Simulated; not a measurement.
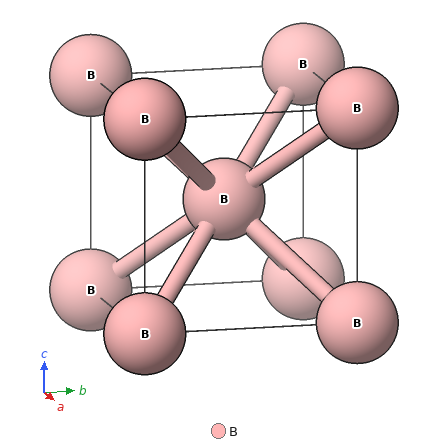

System: B, space group Im-3m (No. 229). The picture shows the conventional cell.

The given structure:
```cif
data_structure
_symmetry_space_group_name_H-M 'P 1'
_symmetry_Int_Tables_number 1
_cell_length_a 1.9987
_cell_length_b 1.9987
_cell_length_c 1.9987
_cell_angle_alpha 109.471
_cell_angle_beta 109.471
_cell_angle_gamma 109.471
_cell_volume 6.15
loop_
_atom_site_label
_atom_site_type_symbol
_atom_site_fract_x
_atom_site_fract_y
_atom_site_fract_z
_atom_site_occupancy
B1 B 0.00000 0.00000 0.00000 1
```

Method: plane-wave DFT, scalar-relativistic PAW made under PBE with cores redone for the functional, no dispersion; the given relaxed cell is scaled uniformly, energy at zero smearing counts from the unscaled cell, pressure at the given Fermi-Dirac smearing is positive in compression. Level: PBE, no spin polarisation.

wave cutoff 420 eV; smearing width 0.1 eV; k mesh 21×21×21.

V(given) is 6.15 Å³/atom.

Describe the result: the energy change per atom and pressure against V/V(given). The V/V(given) takes the values 0.88, 0.92, 0.96, 1.00, 1.04, 1.08, 1.12.

A third-order Birch–Murnaghan fit gives V0 = 6.14 Å³/atom, B0 = 225 GPa and B′ = 4.6. The energy change per atom is 77.18 meV at V/V(given) 0.88 and 51.49 meV at 1.12; the lowest computed point is at V/V(given) 1.00 (0.00 meV). The pressure falls from 37.77 GPa at V/V(given) 0.88 to −19.48 GPa at 1.12, and changes sign near 1.00.

```json
{"V/V(given)": "0.88", "energy change per atom (meV)": "77.18", "pressure (GPa)": "37.77"}
{"V/V(given)": "0.92", "energy change per atom (meV)": "31.51", "pressure (GPa)": "22.53"}
{"V/V(given)": "0.96", "energy change per atom (meV)": "7.03", "pressure (GPa)": "10.04"}
{"V/V(given)": "1.00", "energy change per atom (meV)": "0.00", "pressure (GPa)": "-0.11"}
{"V/V(given)": "1.04", "energy change per atom (meV)": "7.08", "pressure (GPa)": "-8.15"}
{"V/V(given)": "1.08", "energy change per atom (meV)": "25.06", "pressure (GPa)": "-14.44"}
{"V/V(given)": "1.12", "energy change per atom (meV)": "51.49", "pressure (GPa)": "-19.48"}
```

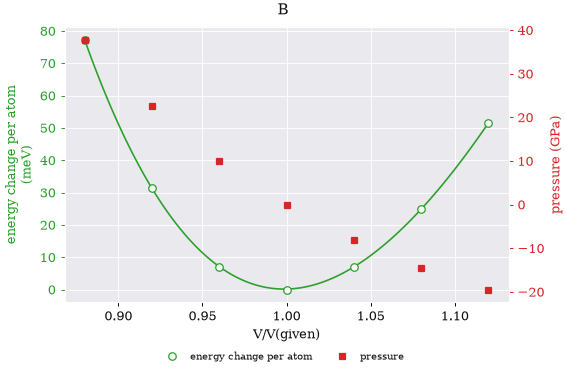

Cost: 7 timed runs behind this (PBE equation of state) took 1.3 to 2.2 s of wall time each (median 1.7 s), on one thread (processor not recorded). The program was a development build.
